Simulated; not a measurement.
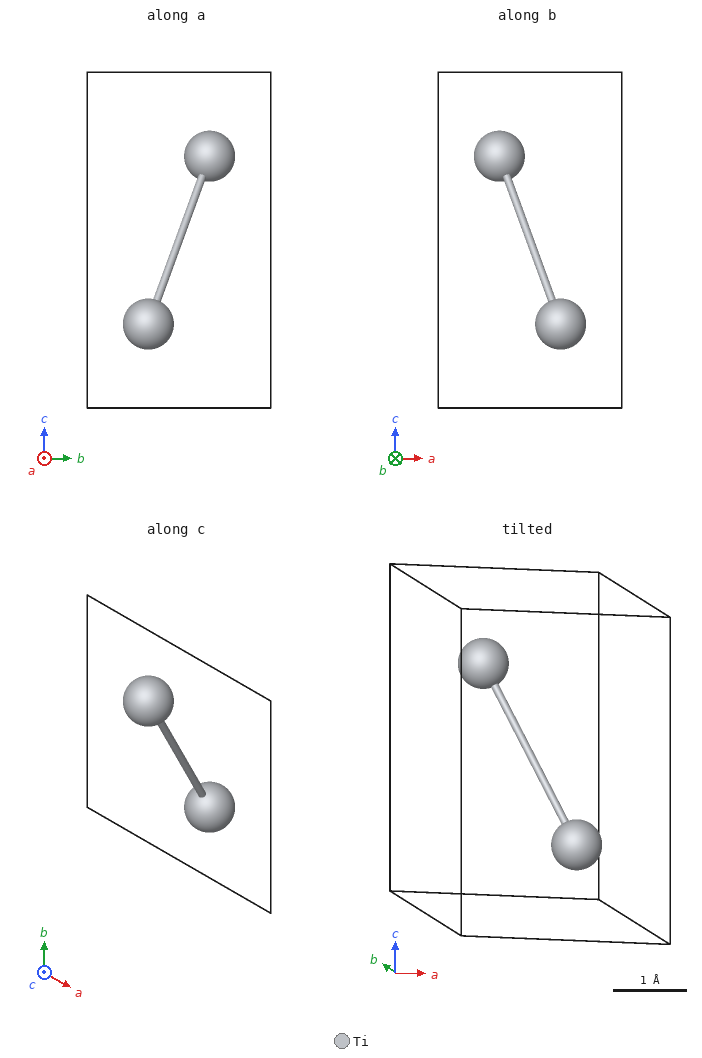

Drawn in the ball-and-stick manner and seen along the a axis, along the b axis, along the c axis and slightly off an axis. Atoms at the boundary of the conventional unit cell (the box) are drawn once for each face, edge or corner they touch.

Lattice parameters: a = 2.939 Å, b = 2.939 Å, c = 4.650 Å, α = 90.00°, β = 90.00°, γ = 120.00°.

Record the structure as a table of Wyckoff sites.

Answer. Space group P6_3/mmc (No. 194).
| atom | site | x | y | z |
| --- | --- | --- | --- | --- |
| Ti | 2d | 0.3333 | 0.6667 | 0.7500 |

The initial geometry was a structure type filled with this element by a generator (whether the element takes this form wasn't checked). This is the structure after a relaxation with the program, DFT PBE, scalar-relativistic, plane waves, PAW.

The PBE cell relaxation behind this (2 atoms in its input) took 1.7 min of wall time on one thread of Intel Xeon at 2.5 GHz (Skylake/Cascade Lake), with a peak memory of 0.43 GiB. The host was shared, and the program was a development build.
